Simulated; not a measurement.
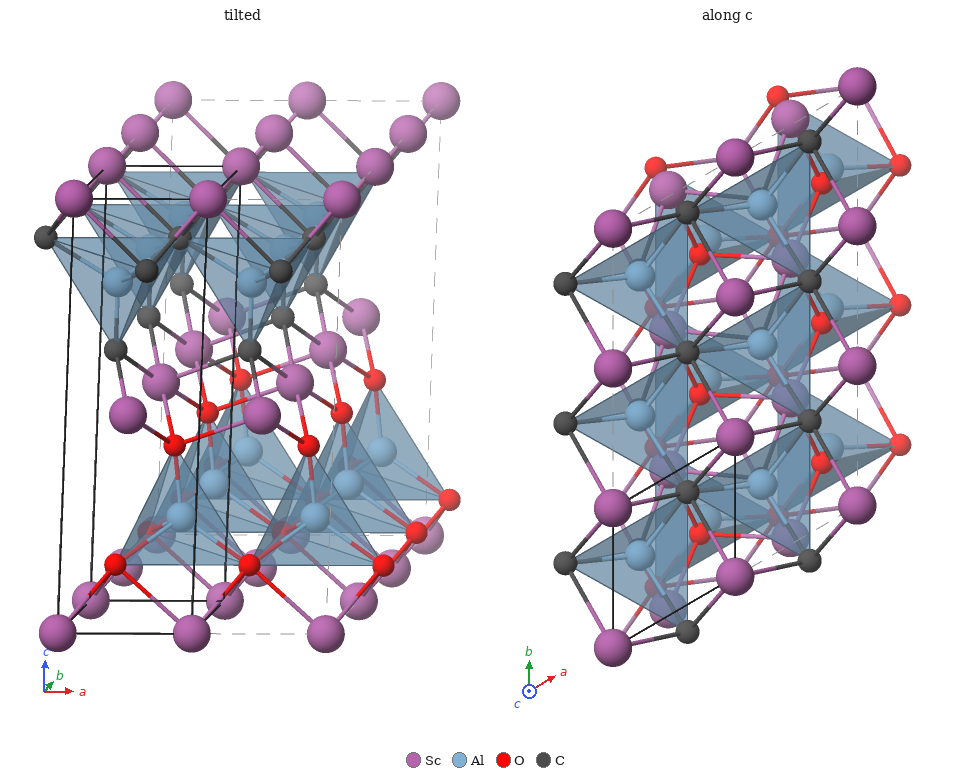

This polyhedral model is shown slightly off an axis and along the c axis. A 2×3×1 array of cells is drawn; the cell (the run's own, in a reduced setting) has the solid edges. A few atoms beyond the faces are included.

What is this?

- The structure is one of ScAlCO.
- No symmetry beyond translations is left (P1).
- Counting shared atoms by their share gives 2 Sc, 2 Al, 2 C, 2 O, or 8 atoms.
- Sc is coordinated by three O and three C in a distorted octahedral arrangement.
- The bonds build a three-dimensional framework.

The geometry is that of a known structure type with a point defect put in, with the atoms shaken, without relaxation. It was the input of a calculation with the program.

At this level of theory the cell isn't at rest (compressed, at 25 GPa and force components up to 10.3 eV/Å), so its distances can differ from those at equilibrium, the more so the softer the solid.

The run behind this (8 atoms in its input) took 2.3 min of wall time on 2 threads (processor not recorded). The program was a development build.
